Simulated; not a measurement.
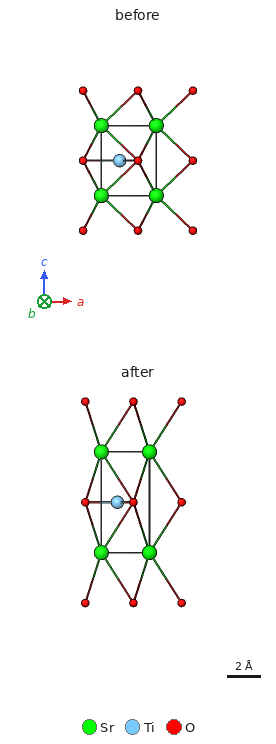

The structure of a crystal of SrTiO (a generated structure, set up in P-6m2) before (top) and after (bottom) a relaxation, at one scale.

A ball-and-stick model of the cell of the calculation, seen along the b axis.

All numbers below come from DFT PBE, scalar-relativistic, plane waves, PAW. Settings: plane-wave cutoff 420 eV; k-point mesh 12 × 12 × 10; occupations gaussian; smearing width 0.1 eV; collinear spin; cell and atoms relaxed; force threshold 0.01 eV/Å; at most 80 steps.

Question: Describe what moved and what it gained.

Answer: The energy falls by 430 meV per atom in 16 accepted moves (21 points after the start). All forces vanish by symmetry, so only the cell relaxes. Pressure: −2.38 GPa at the start and 0.01 GPa at the end. The line search rejected the trial step at point 8 of the run, counted from 0. At 4 points the geometry stayed and the basis and grid were re-selected for the new cell (energy shift of 62.8 meV per atom at most each time). No atom moves by more than 0.005 Å relative to the cell. The drawn cell changes as follows: a = b 3.942 → 3.456 Å (−12.3 %), c 4.351 → 6.261 Å (+43.9 %); the volume changes by +10.6 %. Among the contacts that change: Sr–Ti 3.148 → 3.712 Å, O–Sr 3.148 → 3.712 Å, Sr–Sr 3.942 → 3.456 Å, O–Ti 2.276 → 1.995 Å. The space group stays P-6m2 (No. 187). The program noted that the starting moments weren't kept. The run took 17 min on 1 thread of Arm Neoverse V2, on a shared host, peak memory 0.56 GiB.
